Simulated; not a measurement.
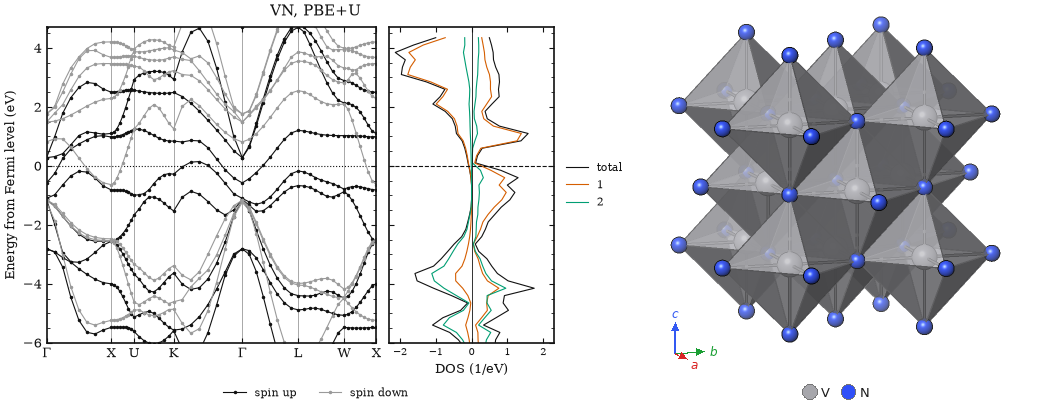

Band structure and density of states, beside the structure. Energies are counted from the Fermi level. The path runs straight from each named point to the next. The partial curves are projected on Löwdin-orthogonalised atomic shells. Spin-down states are drawn negative.

Structure: VN, space group Fm-3m (No. 225), 2 atoms in the cell; a = 3.06 Å, b = 3.06 Å, c = 3.06 Å, α = 60.00°, β = 60.00°, γ = 60.00°.

Method: DFT with PBE, PAW plane waves, Ueff = 2.55 eV on V d, spin-polarised, 9×9×9 k mesh, 420 eV cutoff.

> The numbered curves are projections. Which is which? The candidates: N 2p, V 3d.

1 is V 3d; 2 is N 2p.

> Is there a gap at the Fermi level?

A metal: 2 spin-up and 1 spin-down bands cross the Fermi level along this path.

The structure was built from a prototype or by substitution, so it need not be a known phase. The cell is at −9 GPa in this functional.

The run behind this (2 atoms in its input) needed 76 s on one thread (processor not recorded). The program was a development build.
